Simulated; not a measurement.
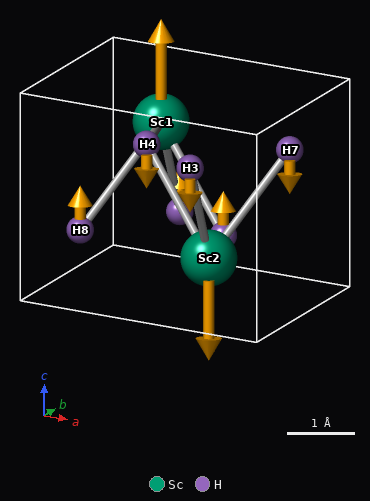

The lowest optical mode of a crystal of ScH3 (a generated structure), space group P6₃/m (No. 176), at the zone centre. The orange arrows are the displacements of the atoms (eigenvector over the root of the mass), of arbitrary overall length and sign. A ball-and-stick model of the cell of the calculation, seen slightly off an axis.

Level of theory: DFT PBE, scalar-relativistic, plane waves, PAW. (plane-wave cutoff 420 eV; k-point mesh 6 × 6 × 8; occupations fixed; no spin polarisation)

Frequencies are those without the non-analytic (LO–TO) term.

Is the structure stable against all modes at this point?

Answer. Yes: this softest mode has a real frequency, and so have all others here. That speaks for this wave vector alone: the rest of the zone isn't judged here. This is the B_g mode at 250 cm⁻¹, the lowest optical level, silent by symmetry (neither infrared- nor Raman-active). All motion is along c; atoms of one kind move against one another, with no net shift of any sublattice; the kinetic energy is shared as Sc 99 %, H 1 %.

The PBE phonon run behind this took 8.2 min of wall time on one thread of Arm Neoverse V2, with a peak memory of 1.1 GiB. Launch command: `dft run input.yaml --threads 1 --pin off --max-ram 2048MiB --backend cpu --events-out ev --progress --plain --runs-dir out`. The host was shared with other jobs. The program was a development build.
